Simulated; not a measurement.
Consider CsBr.

The calculation's input:

```
crystal:
  lattice:
    - [4.2627942446, 0.0, 0.0]
    - [0.0, 4.3193780977, 0.0]
    - [0.0, 0.0, 4.3193780977]
  atoms:
    - { symbol: Cs, position: [0.0, 0.0, 0.0] }
    - { symbol: Br, position: [0.5, 0.5, 0.5] }
kpoints:
  mp_grid: { grid: [4, 4, 4] }
  band_path:
    path: [[0.0, 0.0, 0.0], [0.0, 0.5, 0.0], [0.5, 0.5, 0.0], [0.5, 0.5, 0.5]]
    npoints: 1
hamiltonian:
  xc: hse06
scf:
  occupations: { method: fixed }
  n_extra_bands: 4
output:
  forces: true
  stress: true
  eigenvalues: true
  write_density: true
  write_potential: true
  elf: true
  volumetric_format: npy
```

Launched as:

```sh
dft run input.yaml --threads 4 --pin off --max-ram 3686MiB --backend cpu --events-out ev --progress --plain --runs-dir out
```

Below, planes, directions and counts refer to the conventional cell (a = 4.32 Å, b = 4.32 Å, c = 4.26 Å, α = 90.00°, β = 90.00°, γ = 90.00°).

Space group P4/mmm; started from the CsCl prototype, which need not be the ambient phase; changed on purpose from its base cell (uniaxial x strain -1.3%).

Method: DFT, HSE06, plane waves, PAW.

Question: Predict the valence pseudo-density and electron localisation function between the atoms.

Answer: Cs–Br (3.72 Å): the density is about 0.06 e/Å³ at the midpoint; the ELF is about 0.05 at the midpoint; a largely ionic contact.

Question: Does the calculation make it a metal, or give it a gap?

Answer: It is gapped, with a Kohn–Sham gap of 5.6 eV on the k-point mesh (the band edges may lie off the mesh, which would make the gap smaller).

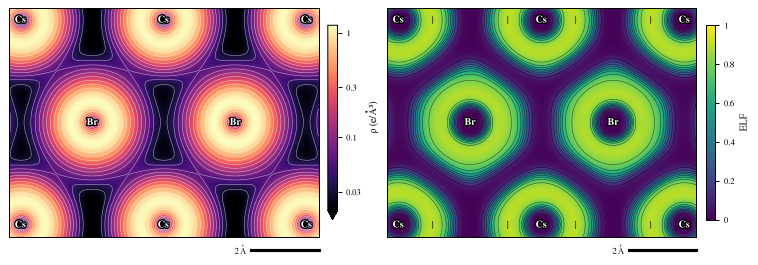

Computed valence pseudo-density and electron localisation function on the (11̄0) plane of the conventional cell, in this order. 

In a PAW calculation such maps are meaningful between the atoms, not at the nuclei.

The HSE06 single point behind this (2 atoms in its input) took 67 s of wall time on 4 threads (processor not recorded). The program was a development build.
